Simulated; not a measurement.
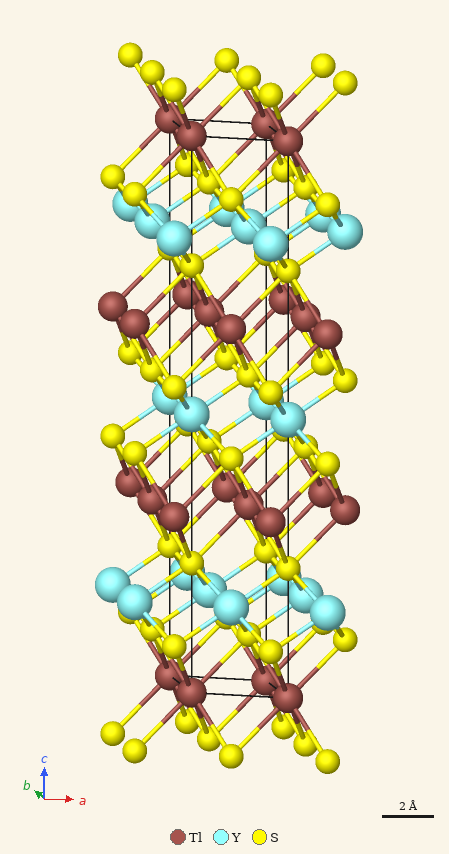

The figure gives a ball-and-stick picture of the atoms, viewed slightly off an axis. Lines trace the edges of the conventional unit cell. The bonded neighbours beyond the faces are included.

YTlS$_{2}$, space group R-3m (No. 166), a = 4.02 Å, b = 4.02 Å, c = 22.50 Å, α = 90.00°, β = 90.00°, γ = 120.00°.

Level of theory: G0W0 on PBE, plane waves, PAW. Settings were 420 eV cutoff, k-points about 0.46 Å⁻¹ apart, no spin polarisation.

How large a gap does the method give, if there is one?

A semiconductor with a GW gap of 2.04 eV on the k-mesh; by the Kohn–Sham levels that the GW step starts from, with a gap of 1.51 eV, indirect; the smallest direct gap is 2.51 eV.

Starting structure: a structure type filled with these elements by a generator (whether the compound takes this form wasn't checked). Earlier steps of the study may have refined or changed the cell and positions. A calculation with the program used it as input.

Timing: the run behind this (4 atoms in its input) needed 2 min of wall time on 2 threads of Arm Neoverse V1, with a peak memory of 0.54 GiB. The host was shared, and the program was a development build.
